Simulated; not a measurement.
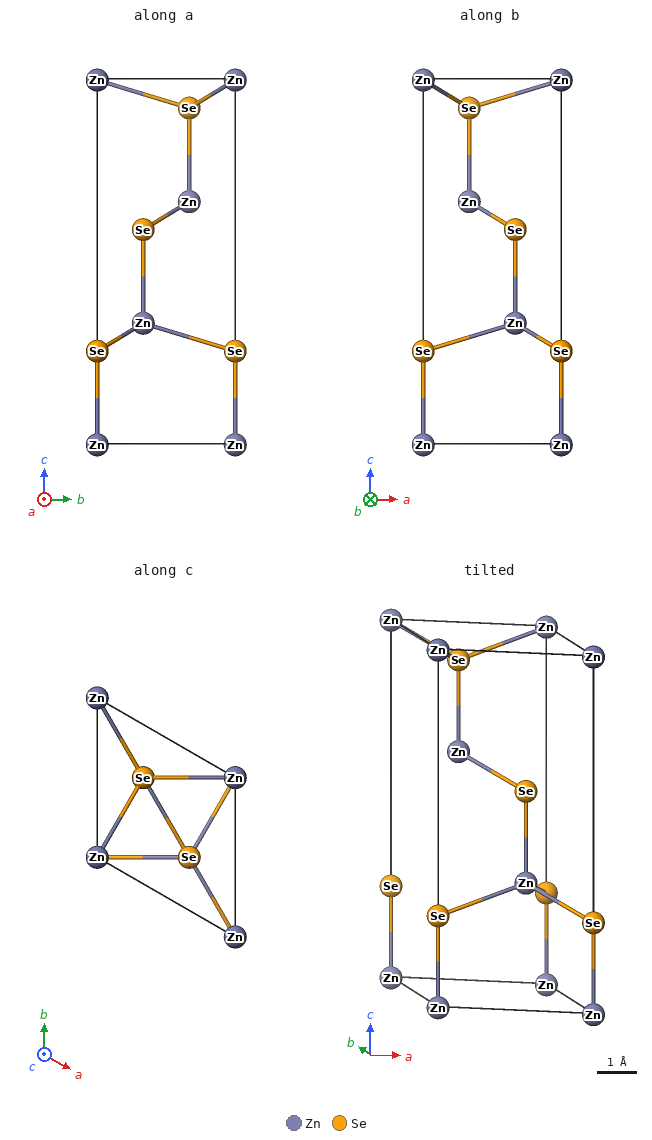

Ball-and-stick drawing of the structure, looking along the a axis, along the b axis, along the c axis and slightly off an axis. The conventional unit cell is outlined; an atom on or near a face, edge or corner is repeated at each equivalent position.

Lattice parameters: a = 4.177 Å, b = 4.177 Å, c = 9.563 Å, α = 90.00°, β = 90.00°, γ = 120.00°. Put a along x and b in the xy plane.

Record the structure as a POSCAR file, with free fractional coordinates to two decimals.

```
Zn Se
1.0
     4.177    0.000    0.000
    -2.089    3.618    0.000
     0.000    0.000    9.563
Zn Se
3 3
Direct
  0.3333 0.6667 0.66
  0.00 0.00 0.00
  0.6667 0.3333 0.33
  0.3333 0.6667 0.92
  0.00 0.00 0.25
  0.6667 0.3333 0.59
```

It goes back to a structure type filled with these elements by a generator (whether the compound takes this form wasn't checked). The cell was then strained or its atoms displaced on purpose. The program was used for an electronic-structure calculation on it.

The HSE06 single point behind this (2 atoms in its input) took 46 s of wall time on 4 threads (processor not recorded). The program was a development build.
